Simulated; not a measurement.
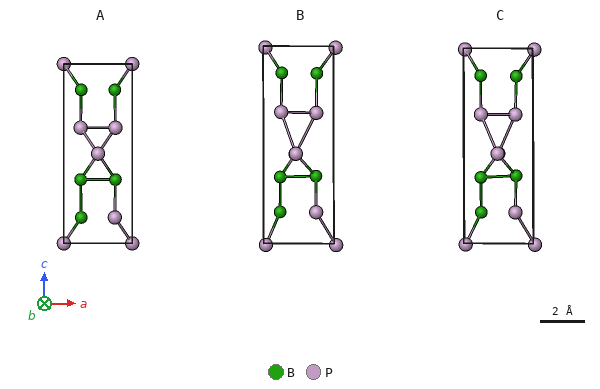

3 geometries from one relaxation of crystalline BP (a generated structure, set up in P1) (coarse preliminary run), in shuffled order. The picture is a ball-and-stick view of the cell of the calculation, seen along the b axis.

Level of theory: DFT PBE, scalar-relativistic, plane waves, PAW. Settings: plane-wave cutoff 420 eV; k-point mesh 6 × 6 × 2; occupations gaussian; smearing width 0.1 eV; no spin polarisation; cell and atoms relaxed; force threshold 0.04 eV/Å; at most 70 steps.

Put them in the order of the run, from the start to the converged end.

A, C, B. They are steps 0, 2, 12, at +686 meV per atom, +22.4 meV per atom relative to the last. Over 9 accepted moves (12 points after the start) the energy falls by 686 meV per atom. The largest force component goes from 10 to 0.02 eV/Å. Pressure: 55.46 GPa at the start and −0.11 GPa at the end. The line search rejected the trial step at point 6 of the run, counted from 0. At 2 points the geometry stayed and the basis and grid were re-selected for the new cell (energy shift of 4.7 meV per atom at most each time). The atom that moves furthest relative to the cell is a P atom (0.45 Å roughly along [−1 1 −1]). By element the largest moves are P 0.45 Å, B 0.23 Å. The drawn cell changes as follows: a 3.177 → 3.262 Å (+2.7 %), b 3.495 → 3.731 Å (+6.8 %), c 8.334 → 9.169 Å (+10.0 %), α 90.0° → 90.3°, β 90.0° → 90.3°, γ 90.0° → 90.5°; the volume changes by +20.6 %. Among the contacts that change: P–P 2.710 → 3.387 Å, P–P 1.886 → 2.485 Å, B–P 2.641 → 3.229 Å, P–P 2.710 → 3.252 Å. Bond angles that change, for instance: P–P–P 100.7° → 72.5°, B–P–P 111.4° → 127.0°, P–B–P 111.4° → 95.8°. The space group stays P1 (No. 1). The run took 2.7 min on 1 thread of Arm Neoverse V1 (shared host), peak memory 0.39 GiB.

Limits of the set-up: the k-point mesh may be coarse for a cell with partly filled bands.
